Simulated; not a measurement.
# HgO: how the settings move a single-point run, part 2 of 2

Aim: see which settings change the result for HgO, by how much, and at what cost. The cell is built on a prototype (rocksalt) and needn't be the phase found in nature.

Reference level DFT, PBEsol, plane waves, PAW. Earlier steps stand in the parts before.

### Step 6. Changing settings: mp_grid.grid [5, 5, 5]

input.yaml reads:

```yaml
crystal:
  lattice:
    - [0.0, 2.4283474775, 2.4283474775]
    - [2.4283474775, 0.0, 2.4283474775]
    - [2.4283474775, 2.4283474775, 0.0]
  atoms:
    - { symbol: Hg, position: [0.0, 0.0, 0.0] }
    - { symbol: O, position: [0.5, 0.5, 0.5] }
kpoints:
  mp_grid: { grid: [5, 5, 5] }
hamiltonian:
  xc: pbesol
scf:
  occupations: { method: fermi_dirac, width: 0.02 }
  n_extra_bands: 4
output:
  forces: true
  stress: true
  eigenvalues: true
```

Launch:

```
$ dft run input.yaml --threads 4 --pin off --max-ram 3686MiB --backend cpu --events-out ev --progress --plain --runs-dir out
```

The log of the run:

```text
Warning: RAYON_NUM_THREADS=4 ignored (pool sized by the plan → 4); use --threads N
scf.n_extra_bands = 4 over 13 filled bands (N_el = 26.0): the run solves 17 bands
Engine: dft, aarch64-unknown-linux-gnu
Pseudopotentials: kind: paw
Pseudopotential: Hg, paw, valence charge 20, recommended cutoff 420 eV (normal), Hg.paw
Pseudopotential: O, paw, valence charge 6, recommended cutoff 420 eV (normal), O.paw
Functional definition: PBEsol
  exchange = pbesol_x
  correlation = pbesol_c
Crystal: 2 atoms, lattice volume = 28.639 Å³
Basis set: ecut = 420 eV, 537 PW (Γ), exchange–correlation on 48×48×48 points (8 copies of the dense FFT grid, shifted against one another)
Bands: 17, of which v1, the nominal top of the filled ones, is band 13 counted from 1 (12 counted from 0)
Symmetry: 48 space group operations
Space group: Fm-3m (ITA 225), of the structure as read, at distance tolerance 3.1e-5 Å
k-points: 10 of 125
Non-local potential: Hg, projectors of the file, l = 0: 3, l = 1: 2, l = 2: 2, l = 3: 1
Non-local potential: O, projectors of the file, l = 0: 2, l = 1: 2, l = 2: 1
PAW form: soft (Blöchl's): semilocal exchange-correlation on the pseudo side does not see the compensation charge
PAW frozen core: Hg, regenerated for the run's functional, and the local potential with it (the file was generated under x = pbe(κ = 0.804, μ = 0.2195149727645171), c = pbe(β = 0.06672455060314922))
PAW frozen core: O, regenerated for the run's functional, and the local potential with it (the file was generated under x = pbe(κ = 0.804, μ = 0.2195149727645171), c = pbe(β = 0.06672455060314922))
PAW one-centre angular grid: Hg, 590 points (default); XC on 64 Gauss nodes
PAW one-centre angular grid: O, 110 points (default); XC on 64 Gauss nodes
Initial density: superposition of atomic densities (neutral atoms: chi_scale 0, normalization atom), corrected by the library's trained network
Initial wavefunctions: pseudopotential atomic-orbital guess
Functional: x = pbesol(κ = 0.804, μ = 0.12345679012345678), c = pbesol(β = 0.046)
SCF iter   1: F=—  HF=-14226.728420 eV  |F-HF|=—  |Δ(HF+E_count)|=         —  Δρ=1.33e-2  dr2=4.23e-2  ethr=1.77e-3  ⟨swp⟩=5.0  Hψ=777  notcnv=0
preconditioner: auto → none  [insulator: Δε(μ)=0.482 eV  Ē_g=13.629 eV  σ=0.020 eV  W_gap=0.95  n_scr=14 (ndim 8)  ℏωp=29.4 eV  f_vac=0.003  D(μ)=0.76/eV (n_scr^D=0)  ε∞_Penn≈5.7]
SCF iter   2: F=—  HF=-14226.719941 eV  |F-HF|=—  |Δ(HF+E_count)|=   8.48e-3  Δρ=4.65e-3  dr2=5.88e-3  ethr=1.63e-4  ⟨swp⟩=2.0  Hψ=288  notcnv=0
SCF iter   3: F=—  HF=-14226.718772 eV  |F-HF|=—  |Δ(HF+E_count)|=   1.17e-3  Δρ=5.71e-4  dr2=4.95e-5  ethr=2.26e-5  ⟨swp⟩=2.0  Hψ=269  notcnv=0
SCF iter   4: F=—  HF=-14226.718769 eV  |F-HF|=—  |Δ(HF+E_count)|=   2.46e-6  Δρ=1.79e-4  dr2=5.97e-6  ethr=1.90e-7  ⟨swp⟩=2.1  Hψ=253  notcnv=0
iter 5 did not close the SCF: its close was put off for the readings that it lacked (scf_convergence_deferred on its scf_iter line)
SCF iter   5: F=-14226.718770 eV  HF=-14226.718770 eV  |F-HF|=2.94e-8  |Δ(HF+E_count)|=   5.65e-7  Δρ=2.04e-5  dr2=4.82e-8  ethr=2.30e-8  ⟨swp⟩=2.3  Hψ=270  notcnv=0
SCF iter   6: F=-14226.718770 eV  HF=-14226.718770 eV  |F-HF|=1.65e-9  |Δ(HF+E_count)|=   9.42e-9  Δρ=3.58e-6  dr2=2.33e-9  ethr=1.85e-10  ⟨swp⟩=2.1  Hψ=607  notcnv=0
SCF 1 converged in 6 iterations: F = -14226.718770 eV  dr2 = 2.33e-9
SCF converged after 6 iterations
Free energy (F): -14226.718770 eV
Harris-Foulkes:  -14226.718770 eV  (|F-HF|=1.65e-9)
Internal energy: -14226.717457 eV  (E = F + TS)
E sigma→0 (E₀):  -14226.718114 eV
Entropy (-TS):   -0.001313 eV (-0.656 meV/atom)
Fermi energy:    13.022302 eV
--- Per-component energies (eV) ---
  E_band       = -360.723450
  E_kinetic    = 773.959326
  E_local      = -2638.810545  (includes V_loc(G=0)·N_el)
  E_nonlocal   = 127.900685
  E_hartree    = 1103.042210
  E_xc         = -289.641101
  E_vxc        = -352.381474  (∫ρ·V_xc dr)
  E_paw        = -9952.396717  (= ΣΔE_a)
  E_vpaw       = -477.477775  (= ΣTr[D̂ρ^β])
  E_aug_tail   = 0.003099  (compensation charges beyond the density's cutoff)
  E_ewald      = -3351.138355
  E_core_change = 0.363939  (= ΣΔE_core)
  E_smearing   = -0.001313  (= −TS)
  E_closure    = 0.000000  (closes the sum)
  Σ components = -14226.718770   (vs F -14226.718770, Δ=0.00e0)
--- Forces (eV/Å), atoms counted from 1 ---
  atom   1  Hg    -0.00000000    -0.00000000     0.00000000
  atom   2  O      0.00000000     0.00000000     0.00000000
  max |Σ_I F_I| component: 1.21e-29 eV/Å
--- Stress (GPa, compression-positive) ---
       -1.682176      -0.000000       0.000000
       -0.000000      -1.682176       0.000000
       -0.000000       0.000000      -1.682176
  P = ⅓ Tr σ = -1.6822 GPa (-16.822 kbar)
--- Band table (eV; the first three rows and the last of 10) ---
  k-point 0: bands = ["-100.1881", "-48.6323", "-48.6323", "-48.6323", "-4.5623", "7.4818", "7.4818", "7.4818", "7.8815", "7.8815", "10.5055", "11.1320", "11.1320", "11.1320", "26.2487", "29.7375", "29.7375"]
  k-point 1: bands = ["-100.1880", "-48.6376", "-48.6331", "-48.6331", "-4.3210", "7.0111", "7.2456", "7.2456", "7.7872", "7.7872", "9.1291", "11.9130", "11.9130", "13.4878", "23.4148", "26.7644", "26.7644"]
  k-point 2: bands = ["-100.1878", "-48.6460", "-48.6345", "-48.6345", "-3.8951", "5.8260", "6.6304", "6.6304", "8.1590", "8.1590", "9.3602", "12.9652", "12.9652", "15.8888", "18.9495", "24.2029", "24.2029"]
  k-point 9: bands = ["-100.1877", "-48.6439", "-48.6406", "-48.6373", "-3.8857", "6.7511", "7.0384", "7.1109", "8.2779", "8.3333", "9.7224", "10.4204", "11.7107", "16.3415", "20.0879", "21.6243", "23.6406"]
```

Run time: 0.37 s. Hardware: 4 threads of Arm Neoverse V1, shared host; peak memory 0.28 GiB.

Changing the k-point mesh moves the energy by +2.6 meV/atom, and the pressure goes from -2.0 to -1.7 GPa. The energy is not variational in the mesh, so the sign tells nothing.

### Step 7. Changed: occupations.method cold, occupations.width 0.05

input.yaml reads:

```yaml
crystal:
  lattice:
    - [0.0, 2.4283474775, 2.4283474775]
    - [2.4283474775, 0.0, 2.4283474775]
    - [2.4283474775, 2.4283474775, 0.0]
  atoms:
    - { symbol: Hg, position: [0.0, 0.0, 0.0] }
    - { symbol: O, position: [0.5, 0.5, 0.5] }
kpoints:
  mp_grid: { grid: [6, 6, 6] }
hamiltonian:
  xc: pbesol
scf:
  occupations: { method: cold, width: 0.05 }
  n_extra_bands: 4
output:
  forces: true
  stress: true
  eigenvalues: true
```

Launch:

```
$ dft run input.yaml --threads 4 --pin off --max-ram 3686MiB --backend cpu --events-out ev --progress --plain --runs-dir out
```

The log of the run:

```text
Warning: RAYON_NUM_THREADS=4 ignored (pool sized by the plan → 4); use --threads N
scf.n_extra_bands = 4 over 13 filled bands (N_el = 26.0): the run solves 17 bands
[... 7 set-up lines as earlier in the session ...]
Crystal: 2 atoms, lattice volume = 28.639 Å³
Basis set: ecut = 420 eV, 537 PW (Γ), exchange–correlation on 48×48×48 points (8 copies of the dense FFT grid, shifted against one another)
Bands: 17, of which v1, the nominal top of the filled ones, is band 13 counted from 1 (12 counted from 0)
[... 2 set-up lines as earlier in the session ...]
k-points: 16 of 216
[... 10 set-up lines as earlier in the session ...]
SCF iter   1: F=—  HF=-14226.735476 eV  |F-HF|=—  |Δ(HF+E_count)|=         —  Δρ=1.50e-2  dr2=5.55e-2  ethr=1.77e-3  ⟨swp⟩=5.1  Hψ=1192  notcnv=0
preconditioner: auto → none  [insulator: Δε(μ)=0.076 eV  Ē_g=13.614 eV  σ=0.050 eV  W_gap=0.86  n_scr=14 (ndim 8)  ℏωp=29.4 eV  f_vac=0.003  D(μ)=2.54/eV (n_scr^D=26)  ε∞_Penn≈5.7]
SCF iter   2: F=—  HF=-14226.723561 eV  |F-HF|=—  |Δ(HF+E_count)|=   1.19e-2  S|Δr|=    0.00e0  Δρ=5.35e-3  dr2=8.18e-3  ethr=2.13e-4  ⟨swp⟩=2.0  Hψ=458  notcnv=0
SCF iter   3: F=—  HF=-14226.721909 eV  |F-HF|=—  |Δ(HF+E_count)|=   1.65e-3  S|Δr|=    0.00e0  Δρ=7.08e-4  dr2=6.93e-5  ethr=3.15e-5  ⟨swp⟩=2.0  Hψ=405  notcnv=0
SCF iter   4: F=—  HF=-14226.721915 eV  |F-HF|=—  |Δ(HF+E_count)|=   6.47e-6  S|Δr|=    0.00e0  Δρ=2.30e-4  dr2=6.35e-6  ethr=2.66e-7  ⟨swp⟩=2.3  Hψ=411  notcnv=0
SCF iter   5: F=—  HF=-14226.721918 eV  |F-HF|=—  |Δ(HF+E_count)|=   2.83e-6  S|Δr|=    0.00e0  Δρ=3.88e-5  dr2=3.56e-7  ethr=2.44e-8  ⟨swp⟩=2.7  Hψ=407  notcnv=0
SCF iter   6: F=-14226.721918 eV  HF=-14226.721918 eV  |F-HF|=1.82e-10  |Δ(HF+E_count)|=   1.83e-8  S|Δr|=    0.00e0  Δρ=3.31e-6  dr2=1.19e-9  ethr=3.85e-10  ⟨swp⟩=5.1  Hψ=1132  notcnv=0
SCF 1 converged in 6 iterations: F = -14226.721918 eV  dr2 = 1.19e-9
SCF converged after 6 iterations
Stability not checked: this state was not tested for a lower state beside it, because cold or Methfessel-Paxton smearing, or corrected tetrahedra, fill the levels in a way that the test cannot read (fill_not_monotonic; see scf.lower_state_search)
Free energy (F): -14226.721918 eV
Harris-Foulkes:  -14226.721918 eV  (|F-HF|=1.82e-10)
Internal energy: -14226.722160 eV  (E = F + TS)
E sigma→0 (E₀):  -14226.721999 eV
Entropy (-TS):   0.000242 eV (0.121 meV/atom)
Fermi energy:    13.066654 eV
--- Per-component energies (eV) ---
  E_band       = -361.699060
  E_kinetic    = 773.780708
  E_local      = -2637.530606  (includes V_loc(G=0)·N_el)
  E_nonlocal   = 127.646031
  E_hartree    = 1102.080763
  E_xc         = -289.720923
  E_vxc        = -352.485618  (∫ρ·V_xc dr)
  E_paw        = -9952.206806  (= ΣΔE_a)
  E_vpaw       = -477.273091  (= ΣTr[D̂ρ^β])
  E_aug_tail   = 0.003089  (compensation charges beyond the density's cutoff)
  E_ewald      = -3351.138355
  E_core_change = 0.363939  (= ΣΔE_core)
  E_smearing   = 0.000242  (= −TS)
  E_closure    = 0.000000  (closes the sum)
  Σ components = -14226.721918   (vs F -14226.721918, Δ=0.00e0)
--- Forces (eV/Å), atoms counted from 1 ---
  atom   1  Hg    -0.00000000     0.00000000     0.00000000
  atom   2  O      0.00000000     0.00000000     0.00000000
  max |Σ_I F_I| component: 1.43e-29 eV/Å
--- Stress (GPa, compression-positive) ---
       -2.009930      -0.000000       0.000000
       -0.000000      -2.009930      -0.000000
        0.000000      -0.000000      -2.009930
  P = ⅓ Tr σ = -2.0099 GPa (-20.099 kbar)
--- Band table (eV; the first three rows and the last of 16) ---
  k-point 0: bands = ["-100.2460", "-48.6843", "-48.6843", "-48.6843", "-4.5889", "7.4510", "7.4510", "7.4510", "7.8440", "7.8440", "10.4915", "11.1040", "11.1040", "11.1040", "26.2471", "29.7244", "29.7244"]
  k-point 1: bands = ["-100.2459", "-48.6881", "-48.6849", "-48.6849", "-4.4164", "7.1550", "7.3301", "7.3301", "7.7075", "7.7075", "9.2202", "11.6838", "11.6838", "13.0249", "24.2692", "27.3156", "27.3156"]
  k-point 2: bands = ["-100.2458", "-48.6957", "-48.6861", "-48.6861", "-4.0464", "6.1355", "6.7523", "6.7523", "8.0153", "8.0153", "9.1810", "12.6518", "12.6518", "15.1273", "20.1932", "24.8282", "24.8282"]
  k-point 15: bands = ["-100.2456", "-48.6965", "-48.6924", "-48.6904", "-3.9286", "6.9404", "7.1392", "7.4469", "8.4047", "8.4441", "9.6308", "10.2252", "10.7700", "15.6873", "20.5573", "21.9503", "23.3218"]
```

Wall time 0.38 s (4 threads of Arm Neoverse V1, shared host); peak memory 0.27 GiB.

Changing the smearing hardly moves the energy: +0.3 meV/atom.

### Step 8. Comparison

The summary covers parts 1 to 2.

| run | ending | energy change | pressure (GPa) | gap (eV) | force (eV/Å) | cycles | time |
| --- | --- | --- | --- | --- | --- | --- | --- |
| reference | converged | 0 | -2.0 | 0.00 | 0.00 | 6 | 0.38 s |
| 1: occupations.method cold, occupations.width 0.5 | converged | -3.0 meV/atom (σ→0) | -2.3 | 0.00 | 0.00 | 5 | 0.38 s |
| 2: preconditioner none | converged | 0.0 meV/atom | -2.0 | 0.00 | 0.00 | 6 | 0.39 s |
| 3: ecutwfc 200 | converged | +8.24 eV/atom | -26.3 | 0.00 | 0.00 | 7 | 0.35 s |
| 4: mp_grid.grid [5, 5, 5] | converged | +2.6 meV/atom | -1.7 | 0.00 | 0.00 | 6 | 0.37 s |
| 5: occupations.method cold, occupations.width 0.05 | converged | +0.3 meV/atom (σ→0) | -2.0 | 0.00 | 0.00 | 6 | 0.38 s |

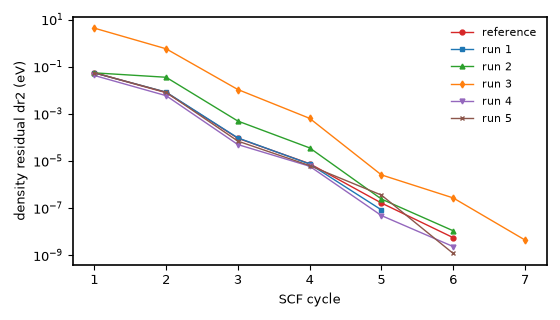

Residual by cycle in the longest SCF loop of each run; runs are numbered as in the table.

**Reading.** Semilocal functionals close small gaps, so the missing gap need not be the real solid's. Run 3 ran under the cutoff that the potentials recommend, as the log warns, so basis error is mixed into its values, and swamps them where the cutoff is far short.
